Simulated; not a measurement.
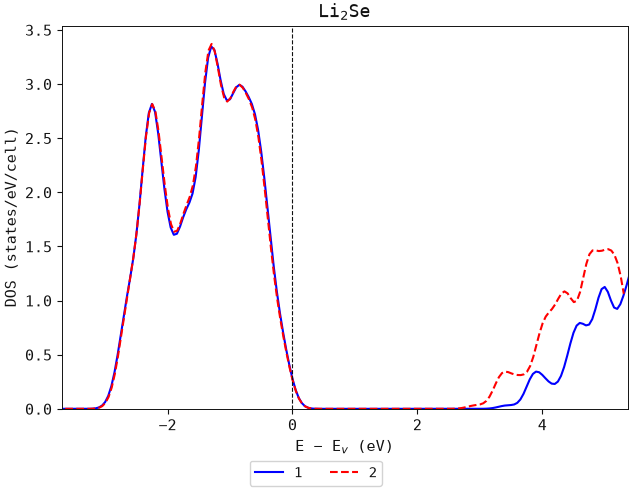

Total densities of states of Li₂Se, space group I4/mmm (No. 139), 3 atoms in the cell, antifluorite type, uniaxial (x) strain +4.1%, by two methods on the same cell. The curves are built from the levels of the k mesh with Gaussians 0.3 eV wide, which also blur the band edges. Each is counted from its own valence-band top.

Q: Which curve is which? The methods: PBE, r2SCAN.

A: 1 is r2SCAN; 2 is PBE. r2SCAN gives a gap of 3.41 eV and PBE gives a gap of 2.91 eV.

Settings. r2SCAN: DFT, r2SCAN, plane waves, PAW, no spin polarisation, 8×8×8 k mesh, 500 eV cutoff. PBE: DFT, PBE, plane waves, PAW, no spin polarisation, 8×8×8 k mesh, 420 eV cutoff, Fermi-Dirac smearing of 0.02 eV.

Wall-clock times with 3 atoms in the input: PBE single point, 1.1 s; r2SCAN single point, 2.6 s. They ran on 4 threads (processor not recorded). Each time covers all that its run computed. The program was a development build.
